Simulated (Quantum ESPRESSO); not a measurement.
# Ionisation energy and electron affinity at BP(110), part 2 of 6

Wanted: ionisation energy, electron affinity and surface tilt of BP(110).

Quantum ESPRESSO 7.5; plane-wave DFT, PBE, GBRV ultrasoft pseudopotentials.

So far: Set-up; SCF with pw.x of the ideal slab; Electrostatic potential of the ideal slab; Planar and running averages.

## Step 5: Relaxing the ions

Both faces relax; the three middle layers are held, so that the slab's middle stays bulk-like.

Input file relax.in:

```
&control
  prefix = 'relax'
  outdir = './out'
  pseudo_dir = './pseudo'
  nstep = 60
  forc_conv_thr = 0.001
  calculation = 'relax'
/
&system
  ibrav = 0
  nat = 18
  ntyp = 2
  ecutwfc = 40
  ecutrho = 200
  occupations = 'smearing'
  smearing = 'fd'
  degauss = 0.002
/
&electrons
  conv_thr = 1e-07
  mixing_beta = 0.4
  electron_maxstep = 120
  mixing_mode = 'plain'
/
&ions
/
ATOMIC_SPECIES
  B   10.8100  b_pbe_v1.4.uspp.F.UPF
  P   30.9738  p_pbe_v1.5.uspp.F.UPF
CELL_PARAMETERS angstrom
  4.55000000000000 0.00000000000000 0.00000000000000
  0.00000000000000 3.21733585439879 0.00000000000000
  0.00000000000000 0.00000000000000 28.86934341759516
ATOMIC_POSITIONS crystal
  B   0.000000000000 0.000000000000 0.277110562727
  P   0.250000000000 0.500000000000 0.277110562727
  B   0.500000000000 0.500000000000 0.332832922045
  P   0.750000000000 0.000000000000 0.332832922045
  B   0.000000000000 0.000000000000 0.388555281363
  P   0.250000000000 0.500000000000 0.388555281363
  B   0.500000000000 0.500000000000 0.444277640682 0 0 0
  P   0.750000000000 0.000000000000 0.444277640682 0 0 0
  B   0.000000000000 0.000000000000 0.500000000000 0 0 0
  P   0.250000000000 0.500000000000 0.500000000000 0 0 0
  B   0.500000000000 0.500000000000 0.555722359318 0 0 0
  P   0.750000000000 0.000000000000 0.555722359318 0 0 0
  B   0.000000000000 0.000000000000 0.611444718637
  P   0.250000000000 0.500000000000 0.611444718637
  B   0.500000000000 0.500000000000 0.667167077955
  P   0.750000000000 0.000000000000 0.667167077955
  B   0.000000000000 0.000000000000 0.722889437273
  P   0.250000000000 0.500000000000 0.722889437273
K_POINTS automatic
  4 6 1 0 0 0
```

On the command line:

```
$ OMP_NUM_THREADS=1 mpirun -n 4 pw.x -nk 2 -in relax.in > relax.out
```

Output:

```text
[banner, memory and clock lines left out]
Program PWSCF v.7.5 starts
[citation notice left out]

[...]
Message from routine setup:
[...]
bravais-lattice index     =            0
     lattice parameter (alat)  =       8.5983  a.u.
     unit-cell volume          =    2851.9460 (a.u.)^3
     number of atoms/cell      =           18
     number of atomic types    =            2
     number of electrons       =        72.00
     number of Kohn-Sham states=           43
     kinetic-energy cutoff     =      40.0000  Ry
     charge density cutoff     =     200.0000  Ry
     scf convergence threshold =      1.0E-07
     mixing beta               =       0.4000
     number of iterations used =            8  plain     mixing
     energy convergence thresh.=      1.0E-04
     force convergence thresh. =      1.0E-03
     Exchange-correlation=  SLA  PW   PBX  PBC
                           (   1   4   3   4   0   0   0)
     nstep                     =           60

[...]
PseudoPot. # 1 for B  read from file:
     ./pseudo/b_pbe_v1.4.uspp.F.UPF
     Pseudo is Ultrasoft + core correction, Zval =  3.0
     Generated by new atomic code, or converted to UPF format
     Using radial grid of  781 points,  4 beta functions with:
                l(1) =   0
                l(2) =   0
                l(3) =   1
                l(4) =   1
     Q(r) pseudized with  8 coefficients,  rinner =    1.100   1.100   1.100

     PseudoPot. # 2 for P  read from file:
     ./pseudo/p_pbe_v1.5.uspp.F.UPF
     Pseudo is Ultrasoft + core correction, Zval =  5.0
     Generated by new atomic code, or converted to UPF format
     Using radial grid of  903 points,  6 beta functions with:
                l(1) =   0
                l(2) =   0
                l(3) =   1
                l(4) =   1
                l(5) =   2
                l(6) =   2
     Q(r) pseudized with  8 coefficients,  rinner =    1.300   1.300   1.300
                                                       1.300   1.300

     atomic species   valence    mass     pseudopotential
     B                 3.00    10.81000     B ( 1.00)
     P                 5.00    30.97380     P ( 1.00)

      4 Sym. Ops. (no inversion) found

[...]
number of k points=    12  Fermi-Dirac smearing, width (Ry)=  0.0020
[...]
Dense  grid:   136337 G-vectors     FFT dimensions: (  40,  27, 250)

     Smooth grid:    97485 G-vectors     FFT dimensions: (  36,  25, 225)

     Initial potential from superposition of free atoms

     starting charge      71.9960, renormalised to      72.0000

     negative rho (up, down):  1.119E-04 0.000E+00
     Starting wfcs are   72 randomized atomic wfcs

     per-process dynamical memory:    98.6 Mb

     Self-consistent Calculation

     iteration #  1     ecut=    40.00 Ry     beta= 0.40
     Davidson diagonalization with overlap
     ethr =  1.00E-02,  avg # of iterations =  3.0

     negative rho (up, down):  1.155E-04 0.000E+00

     total energy              =    -197.29767788 Ry
     estimated scf accuracy    <       1.20714775 Ry

     iteration #  2     ecut=    40.00 Ry     beta= 0.40
[...]
negative rho (up, down):  1.520E-04 0.000E+00

[...]
total energy              =    -197.23926344 Ry
     estimated scf accuracy    <       0.46335903 Ry

     iteration #  3     ecut=    40.00 Ry     beta= 0.40
[...]
negative rho (up, down):  1.827E-04 0.000E+00

[...]
total energy              =    -197.01056297 Ry
     estimated scf accuracy    <       3.99222309 Ry

     iteration #  4     ecut=    40.00 Ry     beta= 0.40
[...]
negative rho (up, down):  2.146E-04 0.000E+00

[...]
total energy              =    -197.37476428 Ry
     estimated scf accuracy    <       0.11010516 Ry

     iteration #  5     ecut=    40.00 Ry     beta= 0.40
[...]
negative rho (up, down):  2.518E-04 0.000E+00

[...]
total energy              =    -197.37706264 Ry
     estimated scf accuracy    <       0.03042159 Ry

     iteration #  6     ecut=    40.00 Ry     beta= 0.40
[...]
negative rho (up, down):  2.680E-04 0.000E+00

[...]
total energy              =    -197.38125481 Ry
     estimated scf accuracy    <       0.00227566 Ry

[...]
iteration # 10     ecut=    40.00 Ry     beta= 0.40
[...]
negative rho (up, down):  2.795E-04 0.000E+00

[...]
total energy              =    -197.38188854 Ry
     estimated scf accuracy    <       0.00000178 Ry

     iteration # 11     ecut=    40.00 Ry     beta= 0.40
[...]
negative rho (up, down):  2.798E-04 0.000E+00

[...]
total energy              =    -197.38188904 Ry
     estimated scf accuracy    <       0.00000018 Ry

     iteration # 12     ecut=    40.00 Ry     beta= 0.40
[...]
negative rho (up, down):  2.799E-04 0.000E+00

[...]
total energy              =    -197.38188907 Ry
     estimated scf accuracy    <       0.00000010 Ry

     iteration # 13     ecut=    40.00 Ry     beta= 0.40
[...]
negative rho (up, down):  2.800E-04 0.000E+00

[...]
End of self-consistent calculation

          k = 0.0000 0.0000 0.0000 ( 12141 PWs)   bands (ev):

   -13.4333 -12.9459 -12.2604 -11.3903 -10.3735  -9.3900  -8.7998  -8.5157
    -8.4487  -6.6393  -6.3256  -5.8829  -5.1574  -4.2385  -4.0629  -3.9923
    -3.2314  -3.0660  -2.7063  -2.1772  -2.1611  -1.7972  -1.7561  -1.2181
    -1.0724  -0.7206  -0.5731   0.1268   0.4232   0.5492   0.7925   1.3342
     1.6796   1.7067   1.8024   2.0137   3.1727   3.4339   3.4814   3.9187
     4.2770   4.5223   5.2398

          k = 0.0000 0.2357 0.0000 ( 12182 PWs)   bands (ev):

   -13.1033 -12.6177 -11.9350 -11.0699 -10.0623  -9.1084  -8.6688  -8.3270
    -8.3007  -6.4564  -6.1980  -5.8512  -5.1913  -4.1968  -3.8201  -3.7935
    -3.5472  -3.1257  -3.0139  -2.8246  -2.7263  -2.5528  -1.9808  -1.8803
    -1.6469  -1.2430  -1.1174  -0.6764  -0.5507  -0.1128   0.0461   0.1313
     0.1588   0.5087   1.2698   1.3442   3.1873   3.4260   4.4396   4.4933
     4.5124   5.3053   5.6964

[...]
the Fermi energy is     2.0558 ev

[...]
BFGS Geometry Optimization
     Energy error            =      4.7E-02 Ry
     Gradient error          =      9.6E-02 Ry/Bohr

     number of scf cycles    =   1
     number of bfgs steps    =   0

     energy             new  =    -197.3818890876 Ry

     new trust radius        =       0.1186393795 bohr
     new conv_thr            =       0.0000001000 Ry

ATOMIC_POSITIONS (crystal)
B                0.0080548275        0.0000000000        0.2788762264
P                0.2447744650        0.5000000000        0.2759645392
B                0.5003328974        0.5000000000        0.3331923294
P                0.7460970828        0.0000000000        0.3319076098
B                0.0014573436       -0.0000000000        0.3886083136
P                0.2498428506        0.5000000000        0.3884654835
B                0.5000000000        0.5000000000        0.4442776407    0   0   0
P                0.7500000000        0.0000000000        0.4442776407    0   0   0
B                0.0000000000        0.0000000000        0.5000000000    0   0   0
P                0.2500000000        0.5000000000        0.5000000000    0   0   0
B                0.5000000000        0.5000000000        0.5557223593    0   0   0
P                0.7500000000        0.0000000000        0.5557223593    0   0   0
B                0.0014573436        0.0000000000        0.6113916864
P                0.2498428506        0.5000000000        0.6115345165
B                0.5003328974        0.5000000000        0.6668076706
P                0.7460970828        0.0000000000        0.6680923902
B                0.0080548275        0.0000000000        0.7211237736
P                0.2447744650        0.5000000000        0.7240354608

[...]
NEW-OLD atomic charge density approx. for the potential

     negative rho (up, down):  2.701E-04 0.000E+00

     per-process dynamical memory:   130.4 Mb

[...]
!    total energy              =    -197.42290908 Ry
[...]
Total force =     0.157656     Total SCF correction =     0.000624
[...]
number of bfgs steps    =   1
[...]
energy             new  =    -197.4229090835 Ry
[...]
new trust radius        =       0.1305033175 bohr
[...]
!    total energy              =    -197.45187059 Ry
[...]
Total force =     0.112588     Total SCF correction =     0.000449
[...]
number of bfgs steps    =   2
[...]
energy             new  =    -197.4518705882 Ry
[...]
new trust radius        =       0.1957549762 bohr
[...]
!    total energy              =    -197.47786638 Ry
[...]
Total force =     0.074253     Total SCF correction =     0.000422
[...]
number of bfgs steps    =   3
[...]
energy             new  =    -197.4778663769 Ry
[...]
new trust radius        =       0.1984054233 bohr
[...]
!    total energy              =    -197.48952191 Ry
[...]
Total force =     0.057487     Total SCF correction =     0.000134
[...]
number of bfgs steps    =   4
[...]
energy             new  =    -197.4895219147 Ry
[...]
new trust radius        =       0.0496267426 bohr
[...]
!    total energy              =    -197.49240713 Ry
[...]
Total force =     0.043466     Total SCF correction =     0.000193
[...]
number of bfgs steps    =   5
[...]
energy             new  =    -197.4924071272 Ry
[...]
new trust radius        =       0.0529180312 bohr
[...]
!    total energy              =    -197.49513267 Ry
[...]
Total force =     0.015888     Total SCF correction =     0.000122
[...]
number of bfgs steps    =   6
[...]
energy             new  =    -197.4951326727 Ry
[...]
new trust radius        =       0.0145036883 bohr
[...]
!    total energy              =    -197.49626864 Ry
[...]
Total force =     0.013936     Total SCF correction =     0.000051
[...]
number of bfgs steps    =  10
[...]
energy             new  =    -197.4962686421 Ry
[...]
new trust radius        =       0.0323742815 bohr
[...]
Self-consistent Calculation

[...]
iteration # 11     ecut=    40.00 Ry     beta= 0.40
[...]
negative rho (up, down):  2.895E-04 0.000E+00

[...]
End of self-consistent calculation

          k = 0.0000 0.0000 0.0000 ( 12141 PWs)   bands (ev):

   -13.4460 -13.0263 -12.3665 -11.4697 -10.4262  -9.4687  -8.8404  -8.6864
    -8.6118  -6.6451  -6.3727  -5.8995  -5.1746  -4.4414  -4.0083  -3.8203
    -3.4744  -2.9642  -2.5060  -2.1998  -2.0419  -1.9976  -1.9160  -1.4410
    -0.8776  -0.8729  -0.7846  -0.0393   0.3692   0.5959   0.6540   1.1537
     1.4807   1.5417   1.7022   1.7753   3.3872   3.5865   3.6788   4.0947
     4.3185   4.5339   5.0403

          k = 0.0000 0.2357 0.0000 ( 12182 PWs)   bands (ev):

   -13.1159 -12.6983 -12.0424 -11.1516 -10.1164  -9.1835  -8.6709  -8.5297
    -8.4591  -6.4642  -6.2492  -5.8614  -5.1864  -4.3220  -3.7463  -3.7081
    -3.5908  -3.3300  -3.2341  -2.8016  -2.7125  -2.4946  -2.1118  -1.8345
    -1.8275  -1.3850  -0.9625  -0.8190  -0.6605  -0.2180  -0.1259   0.0118
     0.1511   0.4740   0.9917   1.1947   3.5959   3.8864   4.4432   4.5886
     4.6585   5.2033   5.7756

[...]
the Fermi energy is     1.9774 ev

!    total energy              =    -197.49670327 Ry
     estimated scf accuracy    <          8.4E-11 Ry
     smearing contrib. (-TS)   =      -0.00000183 Ry
     internal energy E=F+TS    =    -197.49670144 Ry

     The total energy is F=E-TS. E is the sum of the following terms:
     one-electron contribution =   -2771.69249540 Ry
     hartree contribution      =    1408.32705638 Ry
     xc contribution           =     -80.40791104 Ry
     ewald contribution        =    1246.27664863 Ry

     convergence has been achieved in  11 iterations

     negative rho (up, down):  2.895E-04 0.000E+00

     Forces acting on atoms (cartesian axes, Ry/au):

     atom    1 type  1   force =     0.00369482    0.00000000    0.00154171
     atom    2 type  2   force =    -0.00340414   -0.00000000    0.00002397
     atom    3 type  1   force =     0.00059533    0.00000000    0.00084739
     atom    4 type  2   force =     0.00334067    0.00000000    0.00110735
     atom    5 type  1   force =     0.00247292   -0.00000000   -0.00529955
     atom    6 type  2   force =     0.00344713   -0.00000000    0.00267990
     atom    7 type  1   force =    -0.00407306    0.00000000   -0.00323445
     atom    8 type  2   force =    -0.00749165    0.00000000    0.00307060
     atom    9 type  1   force =     0.00232402    0.00000000    0.00000000
     atom   10 type  2   force =     0.00051192    0.00000000    0.00000000
     atom   11 type  1   force =    -0.00407306   -0.00000000    0.00323445
     atom   12 type  2   force =    -0.00749165   -0.00000000   -0.00307060
     atom   13 type  1   force =     0.00247292    0.00000000    0.00529955
     atom   14 type  2   force =     0.00344713    0.00000000   -0.00267990
     atom   15 type  1   force =     0.00059533    0.00000000   -0.00084739
     atom   16 type  2   force =     0.00334067   -0.00000000   -0.00110735
     atom   17 type  1   force =     0.00369482    0.00000000   -0.00154171
     atom   18 type  2   force =
```

Elapsed: 10 min, on 4 MPI ranks of Arm Neoverse V2, shared host; peak memory 1 GiB.

Relaxation path:

```
step  energy less that of the first step (eV)  largest force (eV/Å)
   1                                   0.0000                3.0503
   2                                  -0.5581                2.4272
   3                                  -0.9521                1.7728
   4                                  -1.3058                0.9002
   5                                  -1.4644                0.6916
   6                                  -1.5037                0.5261
   7                                  -1.5408                0.2151
   8                                  -1.5448                0.1350
   9                                  -1.5486                0.1387
  10                                  -1.5521                0.1390
  11                                  -1.5562                0.1375
  12                                  -1.5621                0.1504
  13                                  -1.5669                0.1174
  14                                  -1.5683                0.0648
  15                                  -1.5693                0.0601
  16                                  -1.5697                0.0437
  17                                  -1.5701                0.0297
  18                                  -1.5702                0.0232
```

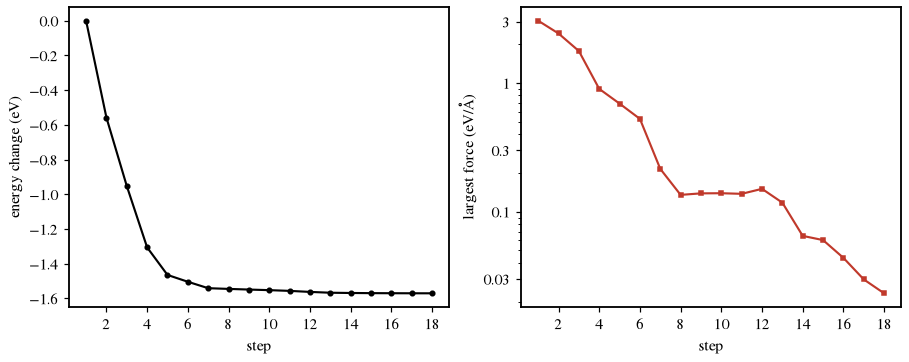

Energy and largest force along the relaxation.

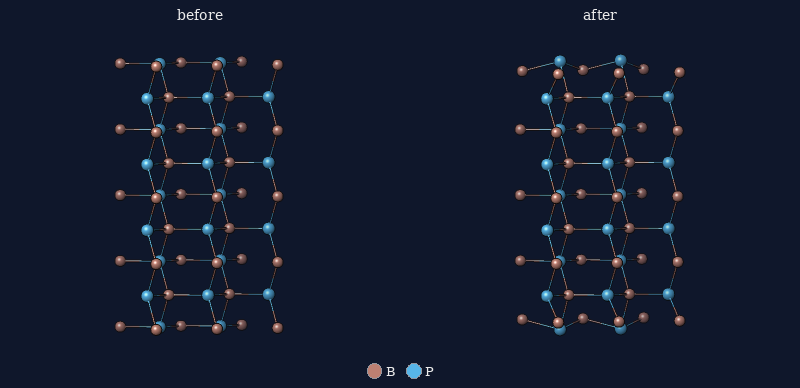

Before and after, at one scale.

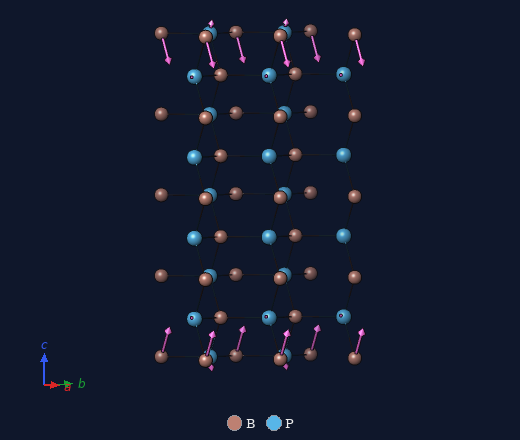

Displacements in the relaxation, exaggerated; the longest in the cell stands for 0.44 Å. 1×2×1 cells are drawn. Some periodic images of atoms are drawn too.

The atoms that moved most (Å):

```
atom      dx     dy      dz  length
  B1   0.252  0.000   0.362   0.441
 B17   0.252  0.000  -0.362   0.441
  P2   0.053  0.000  -0.120   0.132
 P18   0.053  0.000   0.120   0.132
  P4  -0.031  0.000   0.004   0.031
 P16  -0.031  0.000  -0.004   0.031
  B5   0.008  0.000   0.011   0.013
 B13   0.008  0.000  -0.011   0.013
```

The relaxed structure:

```cif
data_structure
_symmetry_space_group_name_H-M 'P 1'
_symmetry_Int_Tables_number 1
_cell_length_a 4.5500
_cell_length_b 3.2173
_cell_length_c 28.8693
_cell_angle_alpha 90.000
_cell_angle_beta 90.000
_cell_angle_gamma 90.000
_cell_volume 422.61
loop_
_atom_site_label
_atom_site_type_symbol
_atom_site_fract_x
_atom_site_fract_y
_atom_site_fract_z
_atom_site_occupancy
B1 B 0.05537 0.00000 0.28965 1
P2 P 0.26175 0.50000 0.27295 1
B3 B 0.50040 0.50000 0.33269 1
P4 P 0.74321 0.00000 0.33297 1
B5 B 0.00179 0.00000 0.38892 1
P6 P 0.25058 0.50000 0.38837 1
B7 B 0.50000 0.50000 0.44428 1
P8 P 0.75000 0.00000 0.44428 1
B9 B 0.00000 0.00000 0.50000 1
P10 P 0.25000 0.50000 0.50000 1
B11 B 0.50000 0.50000 0.55572 1
P12 P 0.75000 0.00000 0.55572 1
B13 B 0.00179 0.00000 0.61108 1
P14 P 0.25058 0.50000 0.61163 1
B15 B 0.50040 0.50000 0.66731 1
P16 P 0.74321 0.00000 0.66703 1
B17 B 0.05537 0.00000 0.71035 1
P18 P 0.26175 0.50000 0.72705 1
```

The relaxation lowers the energy by 87 meV an atom. On the free atoms the largest force ends at 0.023 eV/Å.

Numbers from this step:

| Property | Result |
| --- | --- |
| free energy | -2687.0876 eV |
| Fermi energy | 1.970 eV |

The program's own clock; routines nest. Time by routine:

```
     routine  wall time (s)   calls
       PWSCF          617.5       1
   electrons          598.2      18
     c_bands          506.9     164
     cegterg            465     984
       h_psi          302.8    5037
        fftw          197.1  285854
    vloc_psi          182.8    5037
      calbec          88.03    6453
    sum_band          70.99     164
  add_vuspsi           59.8    5037
       s_psi          59.58    5037
h_psi:calbec          59.43    5037
      forces          14.93      18
        newd          14.04     175
```

(Part 2 of 6 ends here.)

[Logs are printed without paths, hosts, clocks, repeated set-up lines and the standing remarks that a program may print on its own settings, such as how far it seeks lower states.]

[Hosts, paths, dates, database ids (printed as entryN), source tags and the programs' standing remarks are cut or masked in the printed files.]

[Maps of the electrostatic potential energy from the unnamed code leave out the sawtooth potential of an applied field or a dipole correction, so their vacuum need not be flat; planar profiles and work functions include it.]
